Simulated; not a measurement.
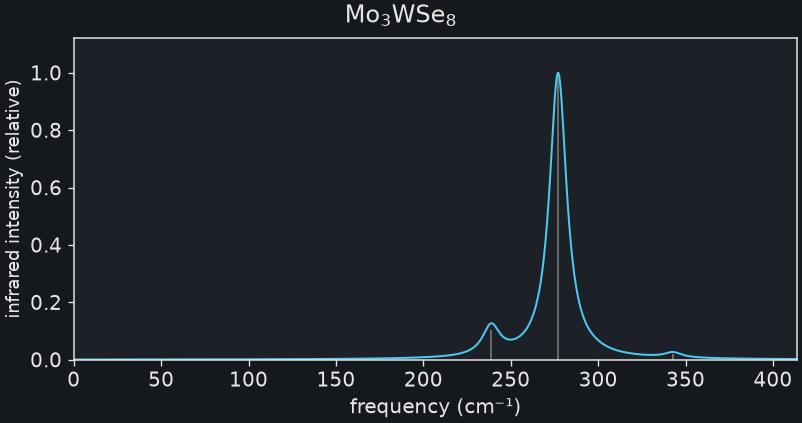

Plotted: infrared spectrum of the zone-centre phonons for Mo₃WSe₈, space group P-6m2 (No. 187) (cell built by us, not taken from a database). Lines are broadened by Lorentzians of 12 cm⁻¹ full width; the spectrum is scaled to its strongest line. These are zero-field (TO) frequencies; inactive modes don't show.

Starting cell:
```cif
data_structure
_symmetry_space_group_name_H-M 'P 1'
_symmetry_Int_Tables_number 1
_cell_length_a 3.3202
_cell_length_b 3.3202
_cell_length_c 32.5720
_cell_angle_alpha 90.000
_cell_angle_beta 90.000
_cell_angle_gamma 120.000
_cell_volume 310.97
loop_
_atom_site_label
_atom_site_type_symbol
_atom_site_fract_x
_atom_site_fract_y
_atom_site_fract_z
_atom_site_occupancy
Mo1 Mo 0.00000 0.00000 0.00000 1
Mo2 Mo 0.00000 0.00000 0.24980 1
Mo3 Mo 0.00000 0.00000 0.75020 1
W1 W 0.00000 0.00000 0.50000 1
Se1 Se 0.33333 0.66667 0.05124 1
Se2 Se 0.33333 0.66667 0.30104 1
Se3 Se 0.33333 0.66667 0.55153 1
Se4 Se 0.33333 0.66667 0.80143 1
Se5 Se 0.33333 0.66667 0.19857 1
Se6 Se 0.33333 0.66667 0.44847 1
Se7 Se 0.33333 0.66667 0.69896 1
Se8 Se 0.33333 0.66667 0.94876 1
```

Computed with an electronic-structure code: infrared-active and silent optical phonons at the zone centre of an insulator with atoms at rest in the given cell, intensity summed over the level, zero macroscopic field, imaginary frequencies are negative, field response on a mesh refined by the program; PAW. Level: PBE, no spin polarisation.

- wave cutoff: 420 eV
- k mesh: 12×12×1
- occupations: fixed
- pressure: 0 GPa

> Which are the strongest infrared lines?

The strongest infrared line is at 277.1 cm⁻¹, followed by 238.8 (10 % of it).

The computed values:

```
frequency (cm⁻¹)  degeneracy  infrared ((D/Å)²/amu)
            -1.8           2                      0
            -1.1           2                      0
            -1.1           2                      0
             5.0           1                      0
             5.3           1                      0
             7.3           1                      0
           162.2           2                      0
           162.2           2                      0
           162.2           2                      0
           168.1           2                      0
           234.8           1                      0
           234.9           1                      0
           234.9           1                      0
           238.8           2                  0.738
           241.5           1                      0
           277.1           2                  0.086
           277.1           2                      0
           277.1           2                   7.07
           298.6           1                  0.021
           342.9           1                  0.131
           343.3           1                      0
           343.3           1                      0
```

Timing: a run of the PBE phonon calculation behind this took 33 min of wall time on 4 threads of Arm Neoverse V1, with a peak memory of 6 GiB. Command: `dft run input.yaml --threads 4 --pin off --max-ram 8192MiB --backend cpu --events-out ev --progress --plain --runs-dir out`. The host was shared, and the program was a development build.
